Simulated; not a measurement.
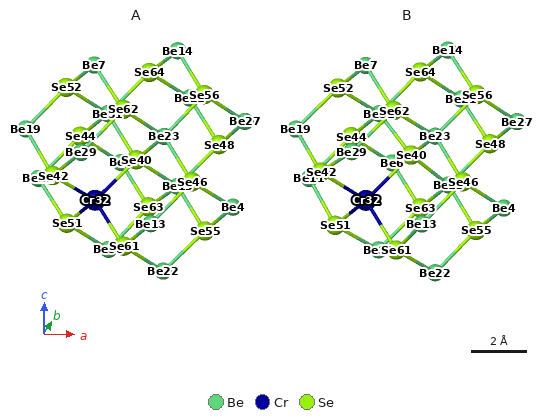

Two geometries of a defect cell of composition Be31CrSe32 (cell charge −1), drawn at one scale. One is the start of a relaxation, the other its converged end. The picture is a ball-and-stick view of the atoms within 5.0 Å of the atom that moves most (axes of the cell of the calculation (origin shifted)), seen slightly off an axis.

All numbers below come from DFT, PBEsol, PAW, plane waves. Settings: plane-wave cutoff 420 eV; k-point mesh 1 × 1 × 1; mesh shifted by (0.25, 0.25, 0.25); collinear spin; atoms relaxed in a fixed cell; force threshold 0.03 eV/Å; at most 80 steps.

Which geometry has the lower energy?

Structure B is the relaxed one. The largest move is that of Se40, 0.22 Å along [2 2 3]. Largest moves by element: Se 0.22 Å, Be 0.07 Å, Cr 0.01 Å. The lattice vectors keep their values. Some distances before and after: Cr32–Se40 2.203 → 2.429 Å, Cr32–Se42 2.224 → 2.431 Å, Cr32–Se51 2.275 → 2.433 Å, Be29–Se42 2.267 → 2.171 Å. Bond angles that change, for instance: Be23–Se40–Be31 107.7° → 113.8°, Be15–Se40–Cr32 110.1° → 104.7°, Be15–Se40–Be23 109.0° → 113.9°. Over 3 geometry steps the energy falls by 1.348 eV per cell of the calculation. Largest force component: 2.2 eV/Å at the start, 0.012 eV/Å at the end.

Limits of the set-up: the cell is charged, on a uniform background, and energies carry no finite-size correction.

Cost: the PBEsol relaxation behind this (64 atoms in its input) took 6.1 s of wall time on one NVIDIA GB200 GPU, with 8 threads of Arm Neoverse V2. Launch command: `dft run in.yaml --threads 8 --pin off --max-ram 118750MiB --runs-dir r --events-out ev --progress --plain --backend cuda --devices 0, --max-vram 170GiB`. The host was shared, so the time is rough. The program was a development build.
